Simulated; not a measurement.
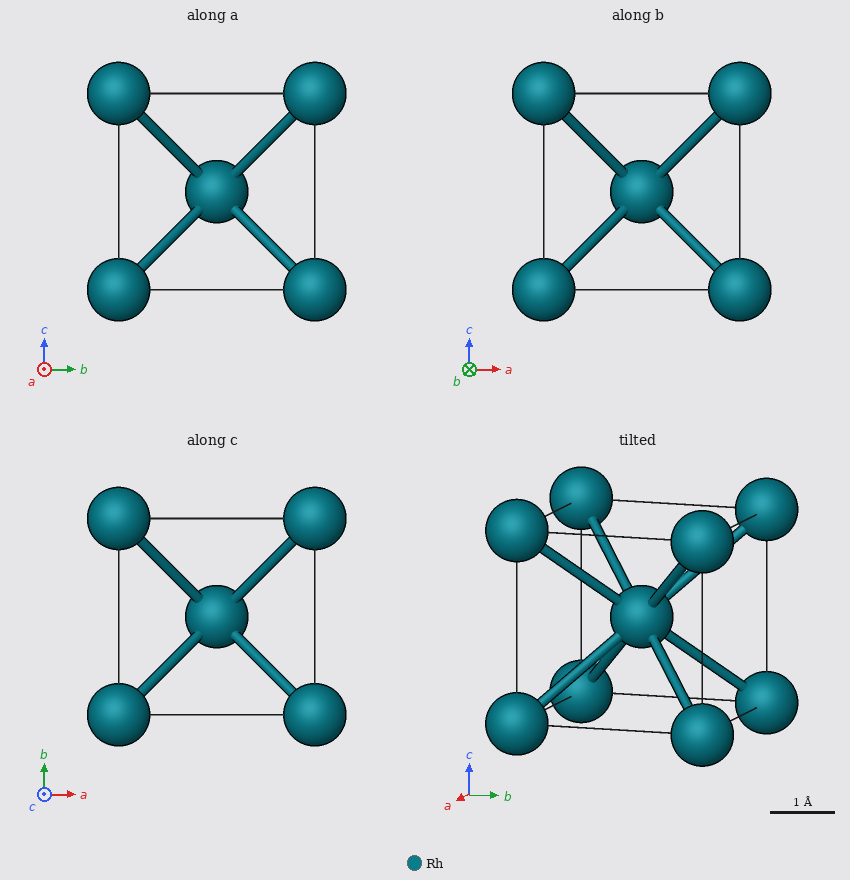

Drawn in the ball-and-stick manner and seen along the a axis, along the b axis, along the c axis and slightly off an axis. One conventional unit cell is outlined, and atoms on its boundary appear in each equivalent place.

Lattice parameters: a = 3.087 Å, b = 3.087 Å, c = 3.087 Å, α = 90.00°, β = 90.00°, γ = 90.00°. Put a along x and b in the xy plane.

### From the views, write a POSCAR file.

```
Rh
1.0
     3.087    0.000    0.000
     0.000    3.087    0.000
     0.000    0.000    3.087
Rh
2
Direct
  0.0000 0.0000 0.0000
  0.5000 0.5000 0.5000
```

Provenance: a structure type filled with this element by a generator (whether the element takes this form wasn't checked). Earlier steps of the study may have refined or changed the cell and positions. It was run through an electronic-structure code as a DFT input.

At this level of theory the cell isn't at rest (stretched, at -18 GPa), so its distances can differ from those at equilibrium, the more so the softer the solid.

Time and hardware: the run behind this took 1.2 s (wall time) on 2 threads (processor not recorded). The program was a development build.
